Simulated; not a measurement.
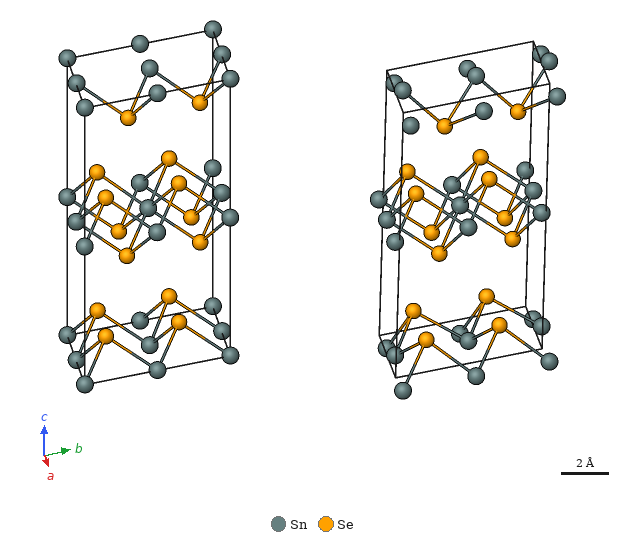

Two geometries of a crystal of Sn₄Se₇ (a generated structure, set up in P1) (coarse preliminary run), drawn at one scale. One is the start of a relaxation, the other its converged end. The picture is a ball-and-stick view of the cell of the calculation, reduced to other axes, seen from a free direction. Lengths and directions refer to the drawn axes.

These are results of DFT PBEsol, scalar-relativistic, plane waves, PAW, not measurements. (plane-wave cutoff 420 eV; k-point mesh 2 × 2 × 1; occupations gaussian; smearing width 0.1 eV; mesh shifted by (0.5, 0.5, 0); no spin polarisation; cell and atoms relaxed; force threshold 0.04 eV/Å; at most 50 steps)

Which geometry has the lower energy?

Answer. The right one is the relaxed one. Case: 2 of 16 Se atoms taken out at random. The largest moves relative to the cell, 0.72 Å, are those of Sn atoms. By element the largest moves are Sn 0.72 Å, Se 0.63 Å. Cell: a 7.638 → 7.616 Å (−0.3 %), b 7.638 → 7.688 Å (+0.7 %), c 12.294 → 11.918 Å (−3.1 %), β 90.0° → 85.4°, γ 120.0° → 120.3°. Volume −3.4 %. Some distances before and after: Se–Se 3.728 → 3.232 Å, Se–Se 3.706 → 3.234 Å, Se–Sn 2.704 → 3.174 Å, Se–Sn 2.728 → 3.172 Å. Among the angles between lasting bonds that change: Se–Sn–Se 179.7° → 158.0°, Se–Sn–Se 178.6° → 157.2°, Se–Sn–Se 179.3° → 157.9°. The space group (tolerance 0.01 Å) goes from P1 (No. 1) to Pm (No. 6). The energy falls by 53.4 meV per atom in 11 accepted moves (13 points after the start). The largest force component goes from 0.64 to 0.015 eV/Å. Pressure: 0.18 GPa at the start and 0.02 GPa at the end. The line search rejected the trial step at point 4 of the run, counted from 0. At 1 point the geometry stayed and the basis and grid were re-selected for the new cell (energy shift of 0.1 meV per atom at most each time).

Limits of the set-up: without a dispersion correction the spacing of layers or molecules that only dispersion holds together is unreliable.

Run time: the PBEsol cell relaxation behind this (22 atoms in its input) took 4.1 min of wall time on 4 threads of Arm Neoverse V2, with a peak memory of 1.5 GiB. Launch command: `dft run input.yaml --threads 4 --pin off --max-ram 9216MiB --backend cpu --events-out ev --progress --plain --runs-dir out`. The host was shared, so the time is rough. The program was a development build.
